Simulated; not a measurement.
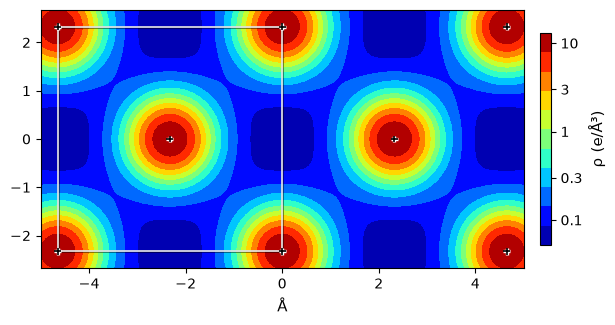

The valence pseudo-density on a plane through atoms (crosses mark nuclei in the plane).

Theory: DFT, r2SCAN, plane waves (500 eV) with PAW, scalar-relativistic.

Candidates:
A. In, a = 4.65 Å, b = 4.65 Å, c = 4.65 Å, α = 90.00°, β = 90.00°, γ = 90.00°. Space group Fm-3m; set up as In, fcc; a generated structure, not necessarily the stable one; changed on purpose from its base cell (volume × 0.96); computed pressure about 2 GPa in this cell; computed without spin polarisation.
B. Ba, a = 7.22 Å, b = 7.22 Å, c = 4.24 Å, α = 90.00°, β = 90.00°, γ = 120.00°. Space group P6/mmm; set up as Ba, omega (AlB2-type); a generated structure, not necessarily the stable one; changed on purpose from its base cell (volume × 0.96).

Question: Which system is this?

Answer: Candidate A: In on the (100) plane of the conventional cell, which holds In. In–In (3.29 Å): ρ at the midpoint is about 0.14 e/Å³.

Of two timed runs behind this (r2SCAN equation of state), the shorter took 9.2 s of wall time and the longer 54 s, on one thread of Intel Xeon Platinum 8259CL (Skylake/Cascade Lake). The hosts were shared, so the times are rough. The program was a development build.
